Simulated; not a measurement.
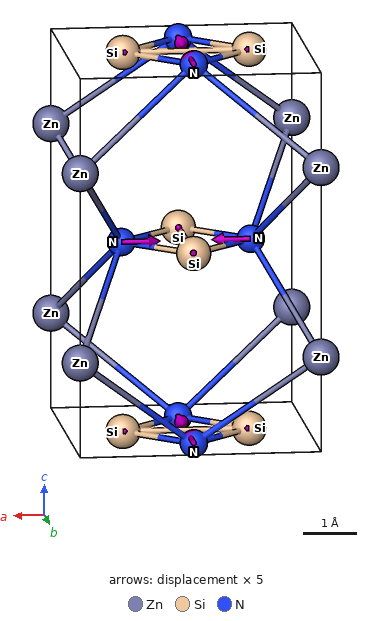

This is a relaxation of a crystal of ZnSi2N2 (a generated structure, set up in P4_2/mmc) (coarse preliminary run). The starting structure is drawn; purple arrows show the displacements (the part carried along by the change of the cell is left out), 5 times their true length.

The picture is a ball-and-stick view of the cell of the calculation, seen from a free direction.

Method: DFT PBE, scalar-relativistic, plane waves, PAW. (plane-wave cutoff 420 eV; k-point mesh 4 × 4 × 4; occupations gaussian; smearing width 0.1 eV; no spin polarisation; cell and atoms relaxed; force threshold 0.04 eV/Å; at most 70 steps)

Q: Which element moves most?

A: Nitrogen: up to 0.15 Å, against 0.02 Å for silicon.

Q: Describe the change and its energy.

A: The energy falls by 6.059 eV per cell of the calculation in 16 accepted moves (18 points after the start). Largest force component: 0.93 eV/Å at the start, 0.021 eV/Å at the end. The pressure goes from 1.67 to 0.02 GPa. The SCF was repeated twice at an unchanged geometry on a basis and grid sized afresh for the cell, which shifted the energy by 0.143 eV per cell of the calculation at most. The largest moves relative to the cell, 0.15 Å, are those of N atoms. Largest moves by element: N 0.15 Å, Si 0.02 Å. Zn stays in place. The volume changes by −26.6 %, with a = b 4.620 → 5.277 Å (+14.2 %), c 7.377 → 4.150 Å (−43.7 %). Near-neighbour distances that change, for instance: Zn–Zn 3.689 → 2.075 Å, N–Si 3.689 → 2.077 Å, Si–Si 4.067 → 2.831 Å, Si–Si 2.198 → 2.552 Å. New near contacts form: N–Si (3.69 → 2.08 Å), Zn–Zn (3.69 → 2.07 Å). Among the angles between lasting bonds that change: Si–N–Si 88.5° → 94.3°, N–Si–N 91.5° → 85.7°, Si–Si–N 134.3° → 137.1°. The space group stays P4_2/mmc (No. 131). Cost: 4.2 min on 1 thread of Intel(R) Xeon(R) Processor @ 2.70GHz, with other jobs on the host, peak memory 0.47 GiB.
